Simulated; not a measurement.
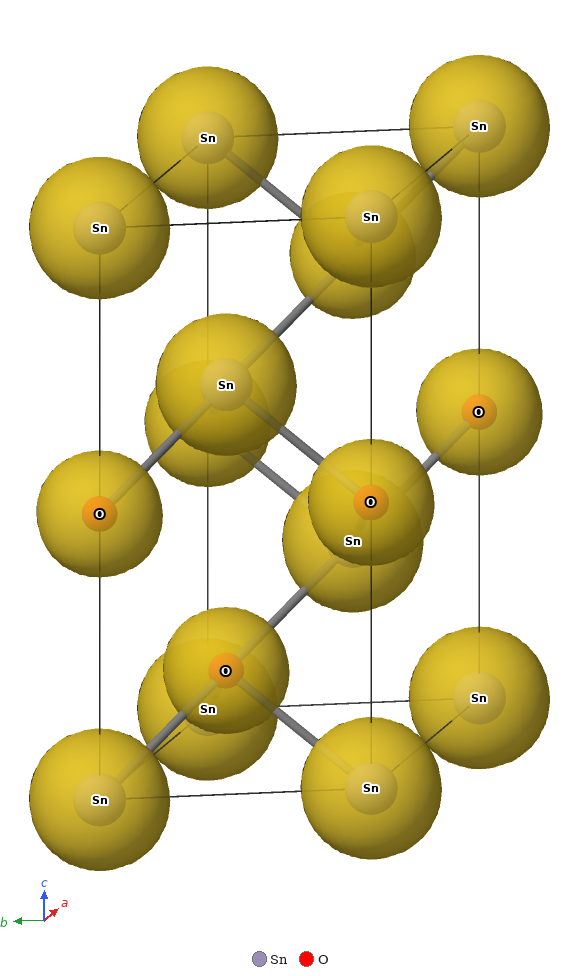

Figure 1: SnO. Isosurface of the valence pseudo-density at 0.6 e/Å³ (yellow), seen at an oblique angle. Sticks mark near contacts.

Space group R-3m; started from the rocksalt prototype, which need not be the ambient phase; changed on purpose from its base cell (epitaxial 111 strain +3.6%); computed pressure about −3 GPa in this cell.

Method: DFT, HSE06, plane waves, PAW.

Core electrons are frozen (PAW), and the valence fields are smoothed inside the atomic spheres.

What does this surface tell about the bonding?

Answer. At this value the density breaks into separate islands; it holds about 75 % of the electrons treated as valence (semicore included). It bridges none of the near contacts. It is pinched off along the shortest Sn–O (2.56 Å) contacts. On the grid the lowest density along these lines, outside the cores, is 0.26 e/Å³ (Sn–O, 2.56 Å).

Cost: the HSE06 single point behind this (2 atoms in its input) needed 25 s of wall time on 4 threads (processor not recorded). The command was `dft run input.yaml --threads 4 --pin off --max-ram 3686MiB --backend cpu --events-out ev --progress --plain --runs-dir out`. The program was a development build.
